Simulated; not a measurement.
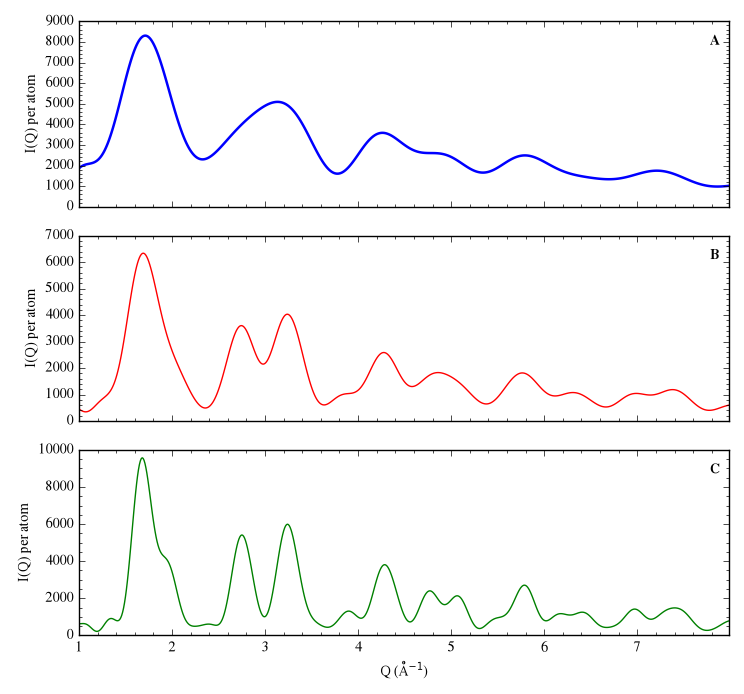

X-ray scattering of spheres cut from the crystal structure of ThP (F-43m, a = 6.444 Å, b = 6.444 Å, c = 6.444 Å, α = 90.00°, β = 90.00°, γ = 90.00°), calculated atom by atom with the Debye equation (B = 0.5 Å², no relaxation of the surface). Basis of the simulation: coordinates from a relaxation with the program, DFT r2SCAN, scalar-relativistic, plane waves, PAW; the starting structure was generated, so it need not be a known form of this composition.

### The spheres are 10, 20 and 28 Å across. Which curve is which?

curve A: 10 Å (17 atoms); curve B: 20 Å (123 atoms); curve C: 28 Å (357 atoms). Peak widths go roughly as 2π/D, so the largest sphere has the sharpest peaks.

### Index the main peaks of the largest sphere.

Q ≈ 1.68 Å⁻¹: 111; Q ≈ 2.75 Å⁻¹: 220; Q ≈ 3.24 Å⁻¹: 311; Q ≈ 3.90 Å⁻¹: 400; Q ≈ 4.29 Å⁻¹: 331 + 420; Q ≈ 4.77 Å⁻¹: 422.

The r2SCAN elastic-constant run behind this (2 atoms in its input) needed 4.9 min of wall time on 2 threads (processor not recorded). The program was a development build.
